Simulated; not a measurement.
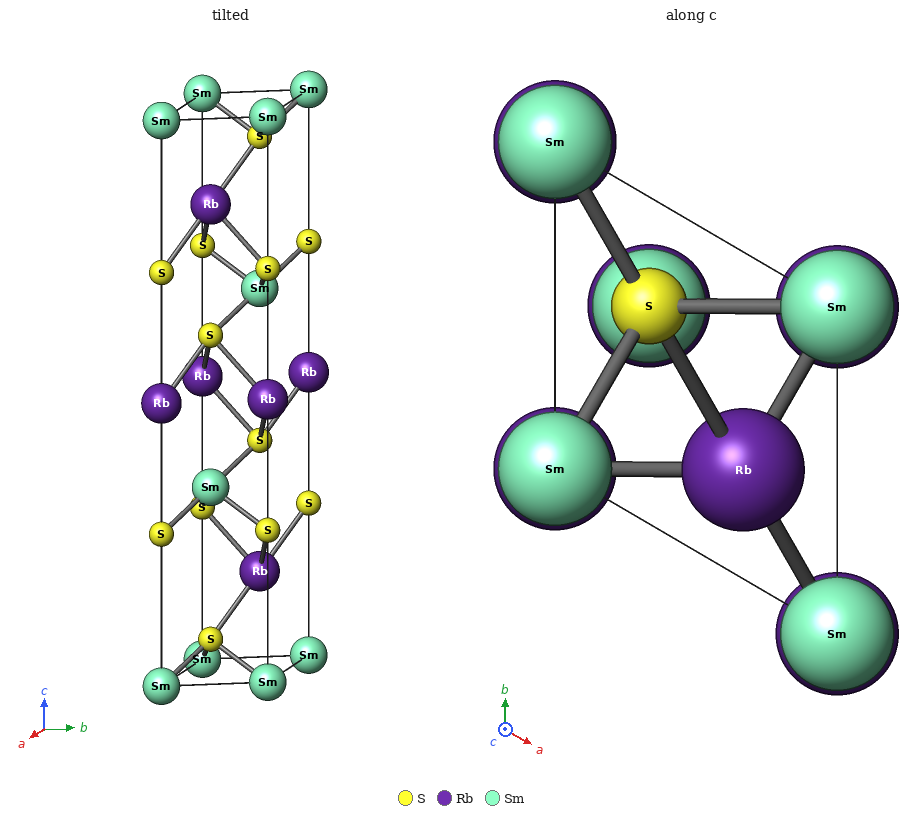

Ball-and-stick drawing of the structure, looking slightly off an axis and along the c axis. One drawn cell (a repeat of the simulation cell) is framed, with atoms on its boundary repeated. Cell: a = 4.194 Å, b = 4.194 Å, c = 22.979 Å, α = 89.99°, β = 90.01°, γ = 120.32°.

Explain the picture.

- It has the composition RbSmS$_{2}$.
- Strictly the space group is C2/m (No. 12, within 0.01 Å). It is a distorted form of a rhombohedral (trigonal R) structure, space group R-3m (No. 166) within 0.25 Å: α-NaFeO₂ type.
- With Z = 3, the cell contains 3 Rb, 3 Sm, 6 S.
- The neighbours of S are three Rb and three Sm in a distorted octahedral arrangement (about 3.4 Å to Rb, 2.8 Å to Sm). Each Rb has six S in a distorted octahedral arrangement at about 3.4 Å. Around each Sm lie six S in a distorted octahedral arrangement at about 2.8 Å.
- With all bonds counted the structure is a three-dimensional framework. Leaving out the bonds to Rb, what remains is SmS2 layers parallel to (001).

Origin of the cell: a structure type known for this compound. Earlier steps of the study may have refined or changed the cell and positions. An electronic-structure calculation with the program was run on it.

Timing: the PBE+U single point behind this (4 atoms in its input) took 55 s on 2 threads of Arm Neoverse V2, with a peak memory of 0.6 GiB. Command: `dft run input.yaml --threads 2 --pin off --max-ram 2662MiB --backend cpu --events-out ev --progress --plain --runs-dir out`. The host was shared, and the program was a development build.
